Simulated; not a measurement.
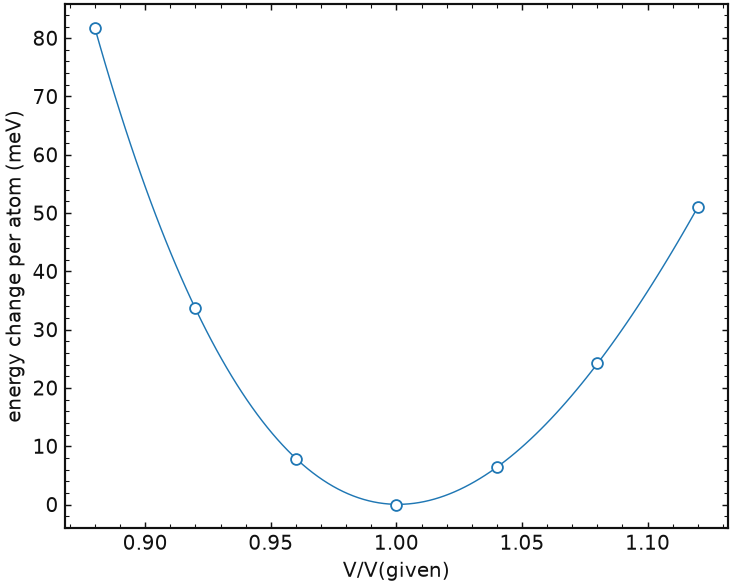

The figure shows the energy change per atom against V/V(given) for Bi, space group P6/mmm (No. 191).

Structure:
```
CELL_PARAMETERS angstrom
5.90397 0.00000 0.00000
-2.95199 5.11299 0.00000
0.00000 0.00000 3.45250
ATOMIC_POSITIONS crystal
Bi 0.00000 0.00000 0.00000
Bi 0.33333 0.66667 0.50000
Bi 0.66667 0.33333 0.50000
```

Method: plane-wave DFT, scalar-relativistic PAW made under PBE with cores redone for the functional, no dispersion; the given relaxed cell is scaled uniformly, energy at zero smearing counts from the unscaled cell, pressure at the given Fermi-Dirac smearing is positive in compression. Level: BLYP, no spin polarisation.

wave cutoff 420 eV; smearing width 0.1 eV; k mesh 7×7×10.

V(given) is 34.74 Å³/atom.

From this curve and the settings, what does the calculation give for the pressure at the same points?

The pressure falls from 7.08 GPa at V/V(given) 0.88 to −3.47 GPa at 1.12, and changes sign near 1.00.

```
V/V(given)  pressure (GPa)
      0.88            7.08
      0.92            4.20
      0.96            1.90
      1.00            0.07
      1.04           -1.39
      1.08           -2.55
      1.12           -3.47
```

Timing: 7 timed runs behind this (BLYP equation of state; inputs of 3 atoms) took 3.5 to 6.1 s of wall time each (median 5.6 s), on 2 threads of Arm Neoverse V1. The hosts were shared, and the program was a development build.
